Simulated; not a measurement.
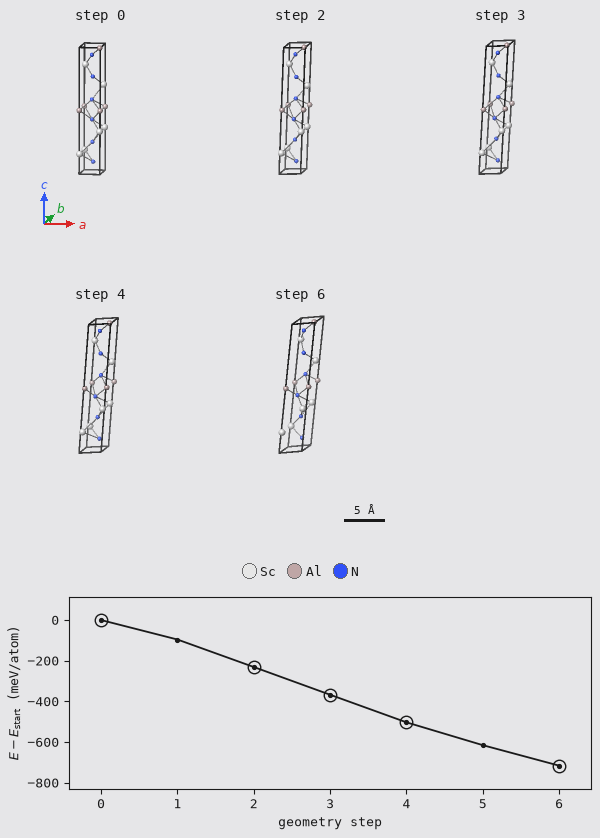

Frames of a relaxation of crystalline Sc2AlN3 (a generated structure, set up in P1) (coarse preliminary run), marked on the history of the run. Style: ball-and-stick. Shown: the cell of the calculation, reduced to other axes, slightly off an axis. Lengths and directions refer to the drawn axes.

Method: DFT PBE, scalar-relativistic, plane waves, PAW. Settings: plane-wave cutoff 420 eV; k-point mesh 8 × 8 × 2; occupations gaussian; smearing width 0.2 eV; no spin polarisation; cell and atoms relaxed; force threshold 0.025 eV/Å; at most 60 steps.

**What happens along the run?**

The run was cut off at its time limit before the relaxation converged, so the last structure is only a point on the way. The energy falls by 716 meV per atom in 6 geometry steps. Largest force component: 3.5 eV/Å at the start, 0.86 eV/Å at the end. Pressure: 8.85 GPa at the start and 1.65 GPa at the end. The atom that moves furthest relative to the cell is an N atom (0.65 Å roughly along [2 1 0]). Largest moves by element: N 0.65 Å, Sc 0.50 Å, Al 0.20 Å. The volume changes by +4.7 %, with a 2.693 → 2.897 Å (+7.5 %), b 2.706 → 2.888 Å (+6.7 %), c 16.412 → 16.556 Å (+0.9 %), α 89.4° → 79.1°, β 88.8° → 79.0°, γ 87.4° → 68.1°. Near-neighbour distances that change, for instance: Al–N 2.308 → 3.404 Å, N–Sc 2.345 → 3.396 Å, Al–N 2.268 → 3.300 Å, Al–N 2.476 → 3.504 Å. Near contacts open: Al–N (2.27 → 3.30 Å), Al–N (2.31 → 3.40 Å), N–Sc (2.34 → 3.40 Å), N–Sc (2.35 → 3.10 Å). Among the angles between lasting bonds that change: Sc–N–Al 171.6° → 135.6°, N–Al–N 73.3° → 99.9°, Sc–N–Al 114.6° → 141.1°. The space group stays P1 (No. 1). From step 0 to 2: a Sc atom moves most (0.30 Å), volume +3.0 %, energy −231 meV per atom. From step 2 to 3: an N atom moves most (0.12 Å), volume +1.5 %, energy −136 meV per atom. From step 3 to 4: an N atom moves most (0.11 Å), energy −136 meV per atom. From step 4 to 6: a Sc atom moves most (0.27 Å), volume +0.2 %, energy −213 meV per atom.

```json
{"step": "0", "E − E(0), meV/atom": "0.00", "largest force component, eV/Å": "3.5135", "pressure, GPa": "8.85", "volume, Å³/atom": "9.956"}
{"step": "1", "E − E(0), meV/atom": "-95.75", "largest force component, eV/Å": "1.1553", "pressure, GPa": "3.41", "volume, Å³/atom": "10.143"}
{"step": "2", "E − E(0), meV/atom": "-230.91", "largest force component, eV/Å": "2.1585", "pressure, GPa": "1.86", "volume, Å³/atom": "10.253"}
{"step": "3", "E − E(0), meV/atom": "-367.24", "largest force component, eV/Å": "1.7837", "pressure, GPa": "0.09", "volume, Å³/atom": "10.402"}
{"step": "4", "E − E(0), meV/atom": "-502.90", "largest force component, eV/Å": "1.0498", "pressure, GPa": "1.58", "volume, Å³/atom": "10.405"}
{"step": "5", "E − E(0), meV/atom": "-615.13", "largest force component, eV/Å": "0.9481", "pressure, GPa": "1.55", "volume, Å³/atom": "10.449"}
{"step": "6", "E − E(0), meV/atom": "-715.88", "largest force component, eV/Å": "0.8575", "pressure, GPa": "1.65", "volume, Å³/atom": "10.422"}
```

The PBE cell relaxation behind this (12 atoms in its input) was stopped at its time limit after 6.1 min of wall time on one thread of Arm Neoverse V2, with a peak memory of 0.58 GiB. Command: `dft run input.yaml --threads 1 --pin off --max-ram 2560MiB --backend cpu --events-out ev --progress --plain --runs-dir out`. The host was shared, and the program was a development build.
